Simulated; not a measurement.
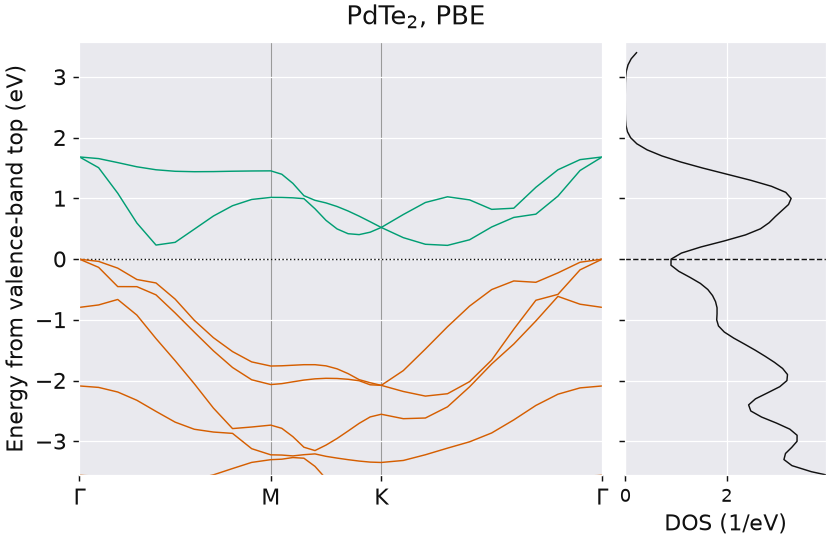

Band structure and density of states. Energies are counted from the top of the valence band. The DOS curve is built from the levels of the k mesh with Gaussians 0.55 eV wide, which also blur the band edges; ripples of that width can come from the mesh.

Input of the run:

```
crystal:
  lattice:
    - [3.9875914662, 0.0, 0.0]
    - [-1.9937957331, 3.4533555097, 0.0]
    - [0.0, 0.0, 30.6184551592]
  atoms:
    - { symbol: Pd, position: [0.0, 0.0, 0.2939403687] }
    - { symbol: Te, position: [0.3333333333, 0.6666666667, 0.3393655296] }
    - { symbol: Te, position: [0.6666666667, 0.3333333333, 0.2485152079] }
  periodic: [true, true, false]
kpoints:
  mp_grid: { grid: [12, 12, 1] }
  band_path:
    path:
      - [0, 0, 0]
      - [0.5, 0, 0]
      - [0.3333333333333, 0.3333333333333, 0]
      - [0, 0, 0]
    npoints: 10
hamiltonian:
  xc: pbe
scf:
  occupations: { method: fermi_dirac, width: 0.02 }
  n_extra_bands: 4
output:
  forces: true
  stress: true
  eigenvalues: true
```

System: a single 1T layer of PdTe₂, 3 atoms in the cell, relaxed with r2SCAN.

Level of theory: PBE, built-in PAW set, no spin polarisation, no spin-orbit coupling, 12×12×1 k mesh, 420 eV cutoff, Fermi-Dirac smearing of 0.02 eV.

### Is there a gap? Give its size, its kind and where the band edges lie.

The material is gapped. The gap along this path is 0.23 eV and indirect, from the valence-band top at Γ to the conduction-band bottom between K and Γ; the smallest direct gap is 0.62 eV, between Γ and M.

### How many bands meet at the valence-band top?

Two bands meet at the valence-band top at Γ: it is doubly degenerate (spin aside).

Spin-orbit coupling is left out, which matters for Te and can close so small a gap. LDA, GGA and most meta-GGA functionals understate gaps. The sheet was built from a prototype and needn't be a known or stable phase.

Time and hardware: the PBE band structure behind this (3 atoms in its input) took 9.5 s (wall time) on 2 threads of AMD EPYC 7R13 (Zen 3), with a peak memory of 0.71 GiB. Command: `dft run input.yaml --threads 2 --pin off --max-ram 29491MiB --backend cpu --events-out ev --progress --plain --runs-dir out`. The host was shared with other jobs. The program was a development build.
